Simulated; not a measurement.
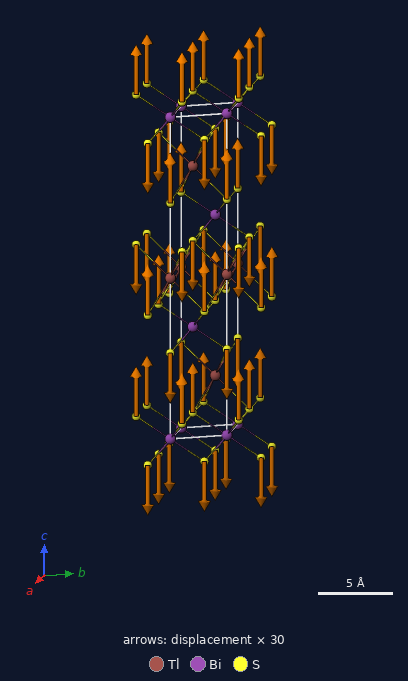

A relaxation of crystalline TlBiS2 (built on the NaFeO2 type). The starting structure is drawn; orange arrows show the displacements (the part carried along by the change of the cell is left out), 30 times their true length.

Style: ball-and-stick. Shown: the conventional cell (3 times the calculation's cell), slightly off an axis. Lengths and directions refer to the drawn axes.

These are results of an electronic-structure code, DFT PBEsol, scalar-relativistic, plane waves, PAW, not measurements. Set-up: plane-wave cutoff 420 eV; k-point mesh 10 × 10 × 10; occupations gaussian; smearing width 0.05 eV; no spin polarisation; cell and atoms relaxed; force threshold 0.01 eV/Å; at most 60 steps.

Q: Describe the change and its energy.

A: The largest moves relative to the cell, 0.12 Å, are those of S atoms. Tl and Bi stay in place. The volume changes by −2.7 %, with a = b 4.088 → 4.084 Å (−0.1 %), c 22.263 → 21.716 Å (−2.5 %). Near-neighbour distances that change, for instance: S–Tl 3.245 → 3.128 Å, Bi–S 2.788 → 2.829 Å. The space group stays R-3m (No. 166). After 4 accepted moves (5 points after the start) the energy has fallen by 73.7 meV per cell of the calculation. The largest force component goes from 0.63 to 0.0024 eV/Å. The pressure goes from 0.38 to 0.01 GPa. The SCF was repeated once at an unchanged geometry on a basis and grid sized afresh for the cell, which shifted the energy by 0.4 meV per cell of the calculation at most. The run took of the order of 2.7 core-minutes on a shared host.
